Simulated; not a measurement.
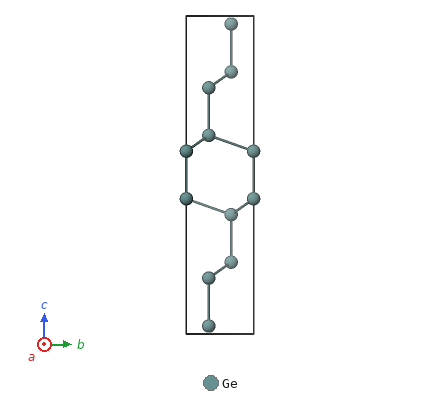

Ge (P-3m1, No. 164): the geometry relaxed with DFT PBE, scalar-relativistic, plane waves, PAW; the starting structure was generated, so it need not be a known form of this composition.

```
Ge
1.0
     4.06746    0.00000    0.00000
    -2.03373    3.52252    0.00000
     0.00000    0.00000   16.66581
Ge
10
Direct
  0.33333 0.66667 0.82427
  0.33333 0.66667 0.97490
  0.66667 0.33333 0.02510
  0.66667 0.33333 0.17573
  0.33333 0.66667 0.22579
  0.33333 0.66667 0.37526
  0.00000 0.00000 0.42519
  0.00000 0.00000 0.57481
  0.66667 0.33333 0.62474
  0.66667 0.33333 0.77421
```

Question: What will a Z-contrast image along [100] show? Simulation: incoherent imaging, intensity Z^1.7 per atom, probe width 0.68 Å, thin sample. The probe carries 15 % of its weight in a tail 2.5 times as wide. The display is stretched by a gamma of 0.8; percentages refer to the linear signal. Shot noise and the speckle of an amorphous layer were added.

Answer: The columns repeat on an oblique net of 3.52 × 16.67 Å with an angle of 90° (plane group p2). All columns are alike (Ge). The shortest distance between visible columns is 1.44 Å in projection. Along the beam the structure repeats every 4.07 Å (by the cell; the image doesn't show it).

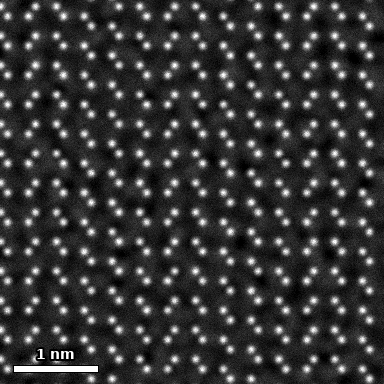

The simulated image.

Time and hardware: the PBE cell relaxation behind this (10 atoms in its input) took 6 min on one thread of Arm Neoverse V1, with a peak memory of 1.1 GiB. Launch command: `dft run input.yaml --threads 1 --pin off --max-ram 2560MiB --backend cpu --events-out ev --progress --plain --runs-dir out`. The host was shared with other jobs. The program was a development build.
